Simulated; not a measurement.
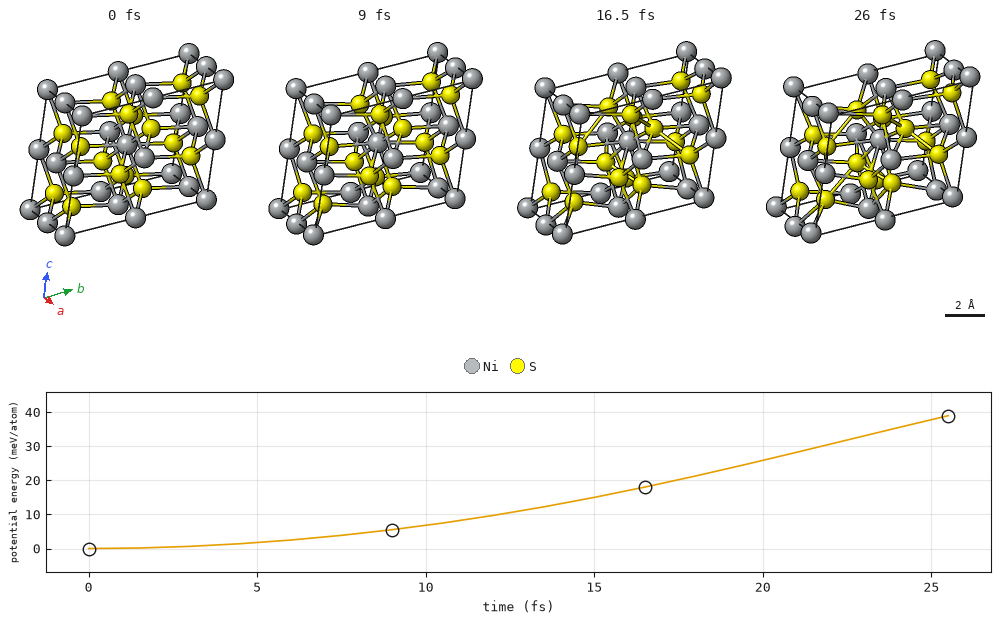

A Born-Oppenheimer molecular dynamics run of a 24-atom cell of NiS2 (built on the fluorite type), of which 26 fs are on record. Frames and the history of the run. The picture is a ball-and-stick view of the reduced simulation cell, seen slightly off an axis. Bonds to atoms that aren't drawn are left out. Lengths and directions refer to the drawn axes.

Theory: DFT, r2SCAN, plane waves, PAW. Settings: plane-wave cutoff 500 eV; k-point mesh 2 × 2 × 2; Fermi-Dirac smearing 0.19 eV; constant energy (NVE); velocities drawn for 2200 K; time step 1.5 fs.

### Describe the run.

The mean temperature in the second half is 1998 K (standard deviation 70 K). The potential energy in the second half lies on average 25.1 meV per atom above the first frame. Root-mean-square distances from the starting positions over the second half, with the common drift of all atoms taken out: S 0.25 Å, Ni 0.19 Å. The run lasts only 26 fs, too short to tell vibration from diffusion. The run was cut off by its time limit after 17 steps.

The run took 7.6 min on 4 threads of Arm Neoverse N1, on a shared host, peak memory 2.7 GiB.
